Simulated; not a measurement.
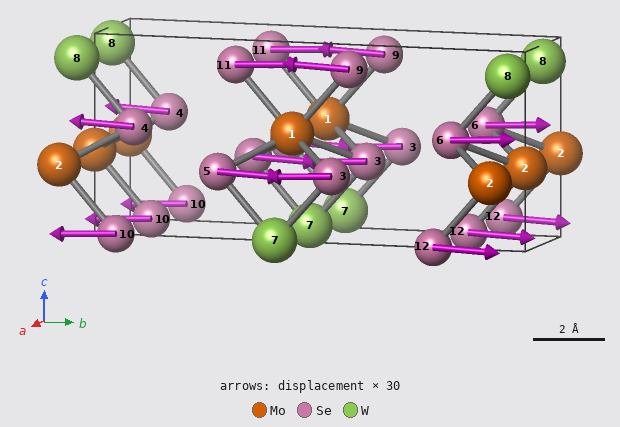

A relaxation of a crystal of MoWSe4 (built on the 2H bulk host type). The starting structure is drawn; purple arrows show the displacements (the part carried along by the change of the cell is left out), 30 times their true length.

A ball-and-stick model of the cell of the calculation, repeated 2 × 1 × 1 with one cell outlined, seen slightly off an axis.

These are results of DFT, r2SCAN+rVV10, plane waves, PAW, not measurements.

The input:
```yaml
crystal:
  lattice:
    - [3.2786482699, 0.0, 0.0]
    - [0.0, 12.7587274042, 0.0]
    - [0.0, 0.0, 5.6802883592]
  atoms:
    - { symbol: Mo, position: [0.5, 0.5, 0.5823783241] }
    - { symbol: Mo, position: [0.0, 0.0, 0.4176216759] }
    - { symbol: Se, position: [0.0, 0.6316256829, 0.4169831156] }
    - { symbol: Se, position: [0.5, 0.1316256829, 0.5830168844] }
    - { symbol: Se, position: [0.0, 0.3683743171, 0.4169831156] }
    - { symbol: Se, position: [0.5, 0.8683743171, 0.5830168844] }
    - { symbol: W, position: [0.0, 0.5, 0.0843674358] }
    - { symbol: W, position: [0.5, 0.0, 0.9156325642] }
    - { symbol: Se, position: [0.5, 0.6314877168, 0.9162446032] }
    - { symbol: Se, position: [0.0, 0.1314877168, 0.0837553968] }
    - { symbol: Se, position: [0.5, 0.3685122832, 0.9162446032] }
    - { symbol: Se, position: [0.0, 0.8685122832, 0.0837553968] }
kpoints:
  mp_grid: { grid: [8, 2, 4] }
hamiltonian:
  xc: r2scan
  dispersion: rvv10
scf:
  occupations: { method: fermi_dirac, width: 0.02 }
relax:
  f_tol: 0.005
  cell: {}
```

### Atoms of which element are displaced furthest, and by how much?

Selenium: up to 0.066 Å, against 0.001 Å for molybdenum.

### Describe the change and its energy.

The largest moves relative to the cell, 0.066 Å, are those of Se9, Se10, Se11 and Se12. Se12 goes along +b. By element the largest moves are Se 0.066 Å, Mo 0.001 Å, W 0.001 Å. The drawn cell changes as follows: a 3.279 → 3.303 Å (+0.7 %), b 12.759 → 13.117 Å (+2.8 %), c 5.680 → 5.723 Å (+0.7 %); the volume changes by +4.3 %. The space group stays Pmmn (No. 59). The energy falls by 6.7 meV per atom in 3 accepted moves (5 points after the start). The largest force component goes from 0.28 to 0.0025 eV/Å. The pressure goes from 0.98 to 0.02 GPa. The line search rejected the trial step at point 1 of the run, counted from 0. At 1 point the geometry stayed and the basis and grid were re-selected for the new cell (energy shift of 0.2 meV per atom at most each time). The run took 77 s on 1 × NVIDIA H100 80GB HBM3 with 2 threads of AMD EPYC 7R13 Processor (Zen 3), with other jobs on the host, peak memory 1.4 GiB.
